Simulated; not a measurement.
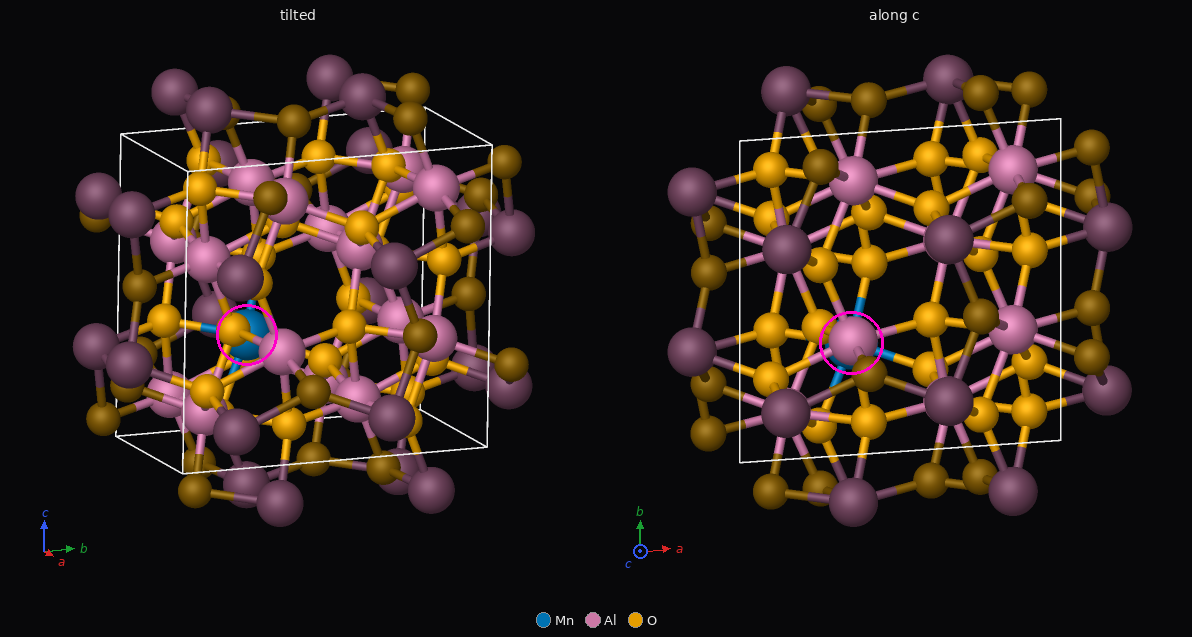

This ball-and-stick model is shown slightly off an axis and along the c axis. The simulation cell is drawn as a box. Atoms of adjacent cells appear where they bond to atoms in the box, in fainter colours.

Size of the cell: a = 6.999 Å, b = 6.999 Å, c = 6.999 Å, α = 85.72°, β = 85.72°, γ = 85.72°.

The composition is MnAl15O24.

**Give the crystal system and centring.**

Rhombohedral (trigonal R) lattice; the crystal system is trigonal.

**What are the neighbours of Al?**

Six O in a distorted octahedral arrangement at about 1.8 to 2.0 Å. Not all metal-metal contacts are counted.

**Is the bonded network molecular, chain-like, layered or three-dimensional?**

The bonds build a three-dimensional framework.

**Coordination numbers?**

As the bonds are drawn, the neighbour counts come to O 4. Not all metal-metal contacts are counted.

Provenance: a structure as deposited in the Crystallography Open Database, repeated into a supercell with a point defect put in. Earlier steps of the study may have refined or changed the cell and positions. It was run through an electronic-structure code as a DFT input.

At this level of theory the cell isn't at rest (compressed, at 11 GPa), so its distances can differ from those at equilibrium, the more so the softer the solid.

The run behind this (40 atoms in its input) took 72 s of wall time on 4 threads of Intel Xeon Platinum 8375C (Ice Lake), with a peak memory of 2.1 GiB. Launch command: `dft run input.yaml --threads 4 --pin off --max-ram 8192MiB --backend cpu --events-out ev --progress --plain --runs-dir out`. The host was shared with other jobs. The program was a development build.
